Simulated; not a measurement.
SrTe

Input

```
crystal:
  lattice:
    - [0.0, 3.2552917349, 3.2552917349]
    - [3.2552917349, 0.0, 3.2552917349]
    - [3.2552917349, 3.2552917349, 0.0]
  atoms:
    - { symbol: Sr, position: [0.0, 0.0, 0.0] }
    - { symbol: Te, position: [0.5, 0.5, 0.5] }
basis:
  ecutwfc: 420
kpoints:
  mp_grid: { grid: [8, 8, 8] }
hamiltonian:
  xc: pbe
scf:
  occupations: { method: gaussian, width: 0.02 }
output:
  forces: true
  stress: true
  eigenvalues: true
  write_density: true
  write_potential: true
  elf: true
  volumetric_format: npy
```

Run with:

```sh
dft run input.yaml --threads 1 --pin off --max-ram 2560MiB --backend cpu --events-out ev --progress --plain --runs-dir out
```

Below, planes, directions and counts refer to the conventional cell (a = 6.51 Å, b = 6.51 Å, c = 6.51 Å, α = 90.00°, β = 90.00°, γ = 90.00°).

Space group Fm-3m; a generated structure, not necessarily the stable one; changed on purpose from its base cell (volume × 0.91); computed pressure about 4 GPa in this cell.

Method: DFT PBE, scalar-relativistic, plane waves, PAW.

Q: Predict the valence pseudo-density and electron localisation function between the atoms.

A: Sr–Te (3.26 Å): ρ is about 0.17 e/Å³ halfway, with its minimum of 0.15 e/Å³ about 1.5 Å from Sr; the ELF peaks at about 0.70 in the valence shell of Te, 1.3 Å from its nucleus, and drops to about 0.10 between the two atoms.

Q: Metal or insulator at this level of theory?

A: It is gapped, with a Kohn–Sham gap of 1.5 eV at the computed k-points (the band edges may lie off the mesh, which would make the gap smaller).

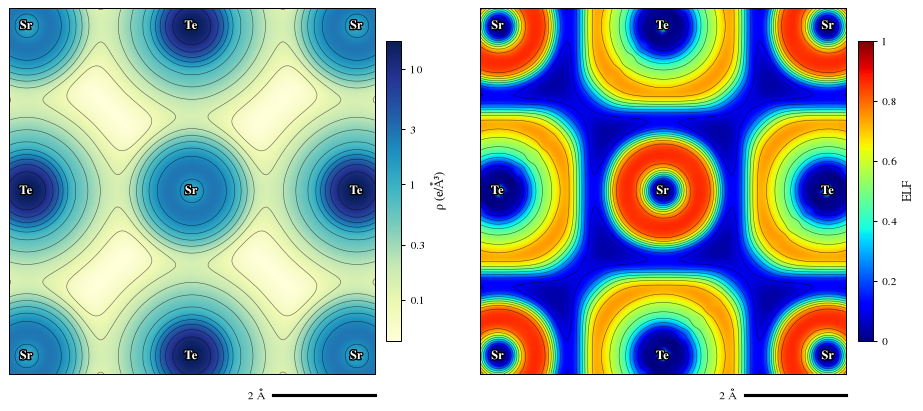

Computed valence pseudo-density and electron localisation function on the (100) plane of the conventional cell, in this order. 

Core electrons are frozen (PAW), and the valence fields are smoothed inside the atomic spheres.

Time and hardware: the PBE single point behind this (2 atoms in its input) took 1.8 s of wall time on one thread of Intel Xeon 6975P-C (Granite Rapids), with a peak memory of 0.38 GiB. The host was shared, so the time is rough. The program was a development build.
